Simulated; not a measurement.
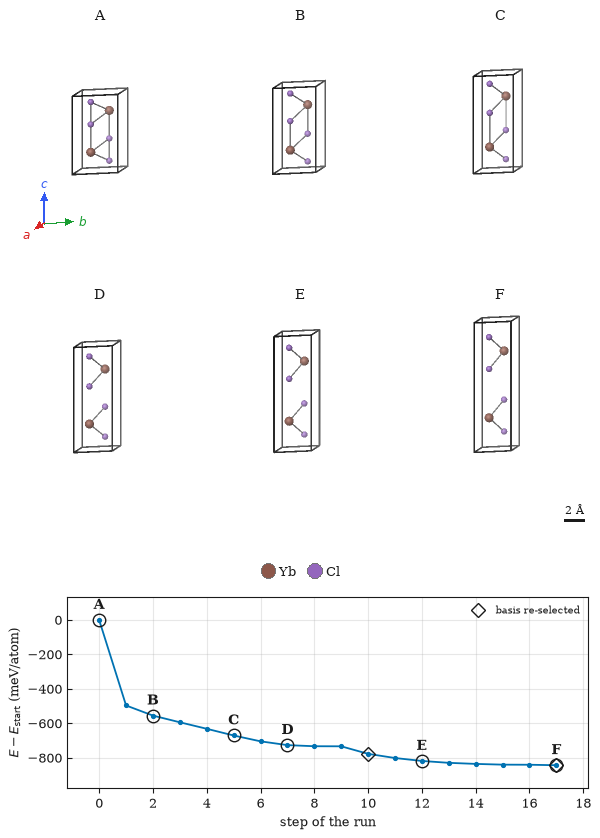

Frames of a relaxation of crystalline YbCl₂ (a generated structure, set up in P6_3/mmc) (coarse preliminary run), marked on the history of the run. Style: ball-and-stick. Shown: the cell of the calculation, slightly off an axis.

Method: DFT PBE, scalar-relativistic, plane waves, PAW. Set-up: plane-wave cutoff 420 eV; k-point mesh 6 × 6 × 2; occupations gaussian; smearing width 0.1 eV; no spin polarisation; cell and atoms relaxed; force threshold 0.04 eV/Å; at most 70 steps.

### What happens along the run?

Over 15 accepted moves (17 points after the start) the energy falls by 843 meV per atom. Largest force component: 6.2 eV/Å at the start, 0.0036 eV/Å at the end. Pressure: 8.07 GPa at the start and 0.16 GPa at the end. The SCF was repeated twice at an unchanged geometry on a basis and grid sized afresh for the cell, which shifted the energy by 43.7 meV per atom at most. The largest moves relative to the cell, 0.26 Å, are those of Cl atoms. Yb stays in place. The drawn cell changes as follows: a = b 4.848 → 3.919 Å (−19.2 %), c 7.970 → 13.192 Å (+65.5 %); the volume changes by +8.2 %. Among the contacts that change: Cl–Yb 2.849 → 4.975 Å, Cl–Cl 2.271 → 3.242 Å, Cl–Yb 3.020 → 2.783 Å. Near contacts open, among them: Cl–Yb (2.85 → 4.98 Å). Among the angles between lasting bonds that change: Yb–Cl–Yb 106.7° → 89.5°, Cl–Yb–Cl 106.7° → 89.5°, Cl–Yb–Cl 124.8° → 132.0°. The space group stays P6_3/mmc (No. 194). Cost: 2.7 min on 1 thread of Arm Neoverse V1, on a shared host, peak memory 0.43 GiB. Energy changes below include the shifts from bases selected anew. From step 0 to 2: Cl atoms move most (0.16 Å), volume −2.5 %, energy −555 meV per atom. From step 2 to 5: Cl atoms move most (0.12 Å), volume −2.0 %, energy −115 meV per atom. From step 5 to 7: Cl atoms move most (0.07 Å), volume +0.5 %, energy −55.9 meV per atom. From step 7 to 12: Cl atoms move most (0.10 Å), volume +3.2 %, energy −91.8 meV per atom. From step 12 to 17: Cl atoms move most (0.15 Å), volume +9.2 %, energy −24.8 meV per atom.

| step | E − E(0), meV/atom | largest force component, eV/Å | pressure, GPa | volume, Å³/atom | note |
| --- | --- | --- | --- | --- | --- |
| 0 | 0.00 | 6.2413 | 8.07 | 27.034 |  |
| 1 | -495.85 | 0.6602 | 3.52 | 25.919 |  |
| 2 | -554.65 | 0.2014 | 1.36 | 26.362 |  |
| 3 | -593.43 | 0.1472 | 0.77 | 26.123 |  |
| 4 | -631.13 | 0.1615 | 0.76 | 25.901 |  |
| 5 | -670.05 | 0.0416 | 0.84 | 25.822 |  |
| 6 | -703.94 | 0.0580 | 0.93 | 25.712 |  |
| 7 | -725.94 | 0.0187 | 0.09 | 25.954 |  |
| 8 | -732.38 | 0.0443 | -0.46 | 25.966 |  |
| 9 | -732.80 | 0.0135 | 0.04 | 25.698 |  |
| 10 | -776.53 | 0.0095 | 1.72 | 25.698 | same geometry, new basis |
| 11 | -800.74 | 0.0079 | 1.33 | 26.119 |  |
| 12 | -817.75 | 0.0211 | 0.90 | 26.772 |  |
| 13 | -828.66 | 0.0887 | 0.49 | 27.227 |  |
| 14 | -834.87 | 0.1488 | 0.59 | 28.228 |  |
| 15 | -839.18 | 0.0059 | 0.13 | 28.790 |  |
| 16 | -839.73 | 0.0040 | 0.03 | 29.243 |  |
| 17 | -842.57 | 0.0036 | 0.16 | 29.243 | same geometry, new basis |

Limits of the set-up: without a dispersion correction the spacing of layers or molecules that only dispersion holds together is unreliable; 4f states are treated without a Hubbard U.
